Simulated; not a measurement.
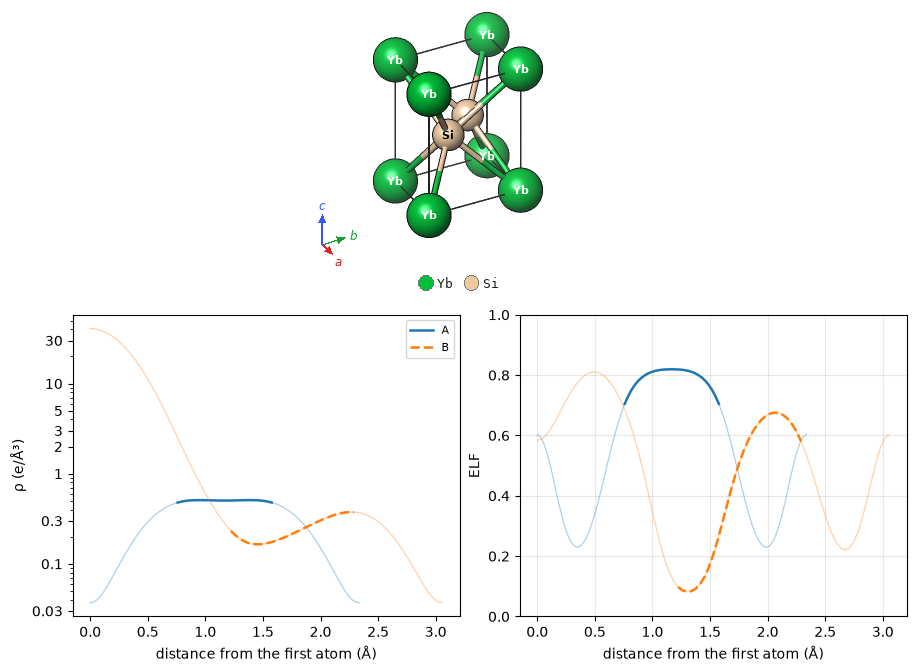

Figure. YbSi$_{2}$. Valence pseudo-density and ELF along straight lines between neighbouring atoms. Thin, pale parts lie inside the atomic spheres. The structure is drawn too.

Space group P6/mmm; started from the AlB2 prototype; computed without spin polarisation; no Hubbard U on the f states and no spin–orbit coupling.

The calculation used DFT r2SCAN, scalar-relativistic, plane waves, PAW.

Core electrons are frozen (PAW), and the valence fields are smoothed inside the atomic spheres.

The calculation's input:

```
crystal:
  lattice:
    - [4.0452145663, 0.0, 0.0]
    - [-2.0226072832, 3.5032585782, 0.0]
    - [0.0, 0.0, 3.9359130125]
  atoms:
    - { symbol: Yb, position: [0.0, 0.0, 0.0] }
    - { symbol: Si, position: [0.3333333333, 0.6666666667, 0.5] }
    - { symbol: Si, position: [0.6666666667, 0.3333333333, 0.5] }
basis:
  ecutwfc: 500
  ecutrho_ratio: 4
kpoints:
  mp_grid: { grid: [10, 10, 8] }
hamiltonian:
  xc: r2scan
scf:
  occupations: { method: gaussian, width: 0.05 }
output:
  forces: true
  stress: true
  eigenvalues: true
  populations: true
  hubbard: { sites: [{ species: Yb, l: f }] }
  write_density: true
  write_potential: true
  elf: true
  volumetric_format: npy
```

Run with:

```sh
dft run input.yaml --threads 2 --pin off --max-ram 2662MiB --backend cpu --events-out ev --progress --plain --runs-dir out
```

Below, planes, directions and counts refer to the conventional cell (a = 4.05 Å, b = 4.05 Å, c = 3.94 Å, α = 90.00°, β = 90.00°, γ = 120.00°).

**Which curve belongs to which contact (Si–Si and Yb–Si)? The first atom named is at distance zero.**

Curve A: Si–Si (2.34 Å): the density is about 0.5 e/Å³ at the midpoint; the ELF peaks at about 0.80 between the atoms. Curve B: Yb–Si (3.05 Å): ρ at the midpoint is about 0.17 e/Å³; the ELF peaks at about 0.70 in the valence shell of Si, 1.0 Å from its nucleus, and drops to about 0.10 between the two atoms.

The r2SCAN single point behind this (3 atoms in its input) needed 8.2 s on 2 threads of Arm Neoverse V2, with a peak memory of 0.47 GiB. The host was shared, and the program was a development build.
